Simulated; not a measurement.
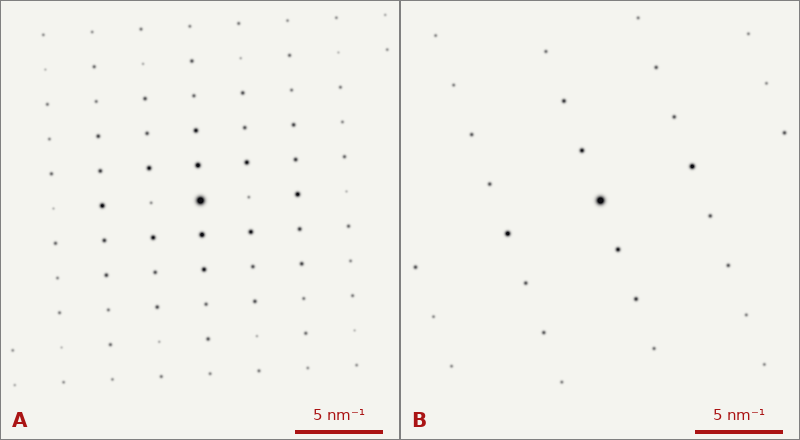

Kinematic electron diffraction patterns (200 kV, B = 0.5 Å², same scale, each along a low-index zone) of two structures of composition FeCO3, each relaxed at zero pressure with the program, DFT PBEsol, scalar-relativistic, plane waves, PAW. Each run keeps the magnetic state that it reached.

The structures (standard cells):
1. P4mm (No. 99), a = 3.555 Å, c = 4.998 Å, 5 atoms; generated start, possibly hypothetical
2. I4mm (No. 107), a = 3.543 Å, c = 9.088 Å, 10 atoms; generated start, possibly hypothetical

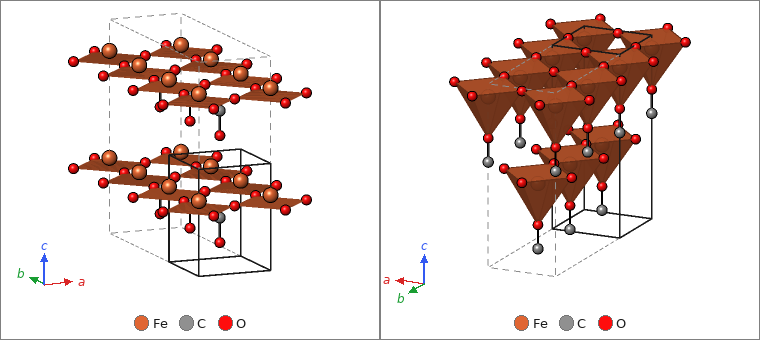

Drawings of the structures 1 to 2, from left to right (each may span several cells).

> Which pattern belongs to which structure, and along which zone?

A is structure 1 along [100] or an equivalent direction: rectangular net of 0 0 1 at d = 5.00 Å and 0 1 0 (weak) at d = 3.55 Å, 90.0° apart. B is structure 2 along [101] or an equivalent direction: rectangular net of 1 0 -1 at d = 3.30 Å and 0 2 0 at d = 1.77 Å, 90.0° apart.

> Rank the structures by their computed energy.

Structure 2 (I4mm, 11.41 Å³ an atom) is the lowest of these; structure 1 (P4mm, 12.63 Å³ an atom) lies about 36 meV an atom higher. These are static energies at 0 K; other structures, not shown, may lie lower still.

Of two timed runs behind this (PBEsol cell relaxation; inputs of 5 atoms), the shorter took 6.5 min of wall time and the longer 6.7 min, on one thread of Arm Neoverse V2. Launch command: `dft run input.yaml --threads 1 --pin off --max-ram 2560MiB --backend cpu --events-out ev --progress --plain --runs-dir out`. The hosts were shared, and the program was a development build.
